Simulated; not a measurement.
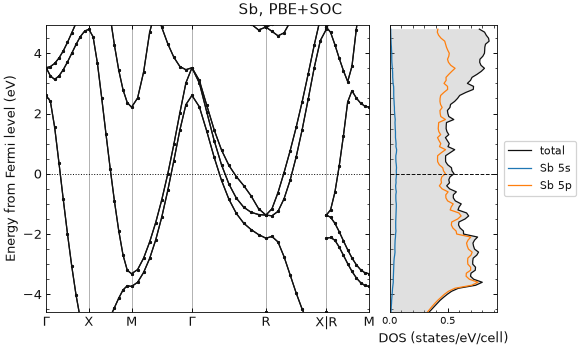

Band structure and density of states of Sb, space group Pm-3m (No. 221), 1 atom in the cell. Level of theory: DFT PBE, spin-orbit coupling, plane waves, PAW, 18×18×18 k mesh, 420 eV cutoff, Gaussian smearing of 0.1 eV. Energies are counted from the Fermi level. The partial curves are projected on Löwdin-orthogonalised atomic shells.

A metal: 6 spinor bands cross the Fermi level along this path (the two partners of a degenerate pair count as two). Bands cross the Fermi level on every line of the path. The density of states at the Fermi level is about 0.53 per eV and cell (mean within 0.25 eV). By projected weight, the states within 0.3 eV of the Fermi level are Sb 5p (90 %).

The structure is an invented one, so it need not be a known or stable phase.

The PBE single point with spin-orbit coupling behind this took 33 s (wall time) on one thread of Arm Neoverse V2, with a peak memory of 0.53 GiB. The host was shared, so the time is rough. The program was a development build.
